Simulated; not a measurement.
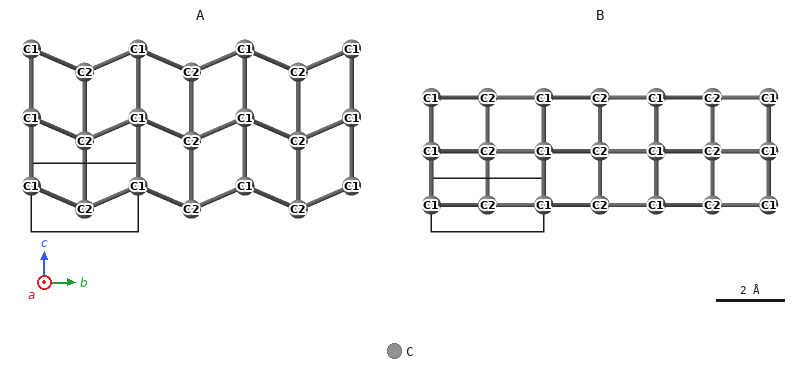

Two geometries of solid C (a generated structure, set up in Pmmn) (coarse preliminary run), drawn at one scale. One is the start of a relaxation, the other its converged end. A ball-and-stick model of the cell of the calculation, repeated 1 × 3 × 3 with one cell outlined, seen along the a axis.

These are results of DFT PBE, scalar-relativistic, plane waves, PAW, not measurements. Settings: plane-wave cutoff 420 eV; k-point mesh 8 × 6 × 8; occupations gaussian; smearing width 0.1 eV; no spin polarisation; cell and atoms relaxed; force threshold 0.04 eV/Å; at most 70 steps.

Q: Which one is relaxed?

A: Structure B is the relaxed one. The largest moves relative to the cell, 0.27 Å, are those of C1 and C2. C1 goes along −c. The drawn cell changes as follows: a 2.093 → 2.139 Å (+2.2 %), b 3.146 → 3.313 Å (+5.3 %), c 2.018 → 1.583 Å (−21.5 %); the volume changes by −15.5 %. Among the contacts that change: C1–C1 2.018 → 1.583 Å, C1–C1 (another image) 2.093 → 2.139 Å, C1–C2 2.008 → 1.972 Å. The space group (tolerance 0.01 Å) goes from Pmmn (No. 59) to Cmmm (No. 65). Over 12 accepted moves (14 points after the start) the energy falls by 1332 meV per atom. Largest force component: 3 eV/Å at the start, under 0.0001 eV/Å at the end. Pressure: 2.43 GPa at the start and 0.06 GPa at the end. The line search rejected the trial step at point 10 of the run, counted from 0. The SCF was repeated once at an unchanged geometry on a basis and grid sized afresh for the cell, which shifted the energy by 0.8 meV per atom at most. Cost: 29 s on 1 thread of Intel(R) Xeon(R) Processor @ 2.50GHz (Skylake/Cascade Lake), on a shared host, peak memory 0.3 GiB.

Limits of the set-up: the k-point mesh may be coarse for a cell with partly filled bands; without a dispersion correction the spacing of layers or molecules that only dispersion holds together is unreliable.
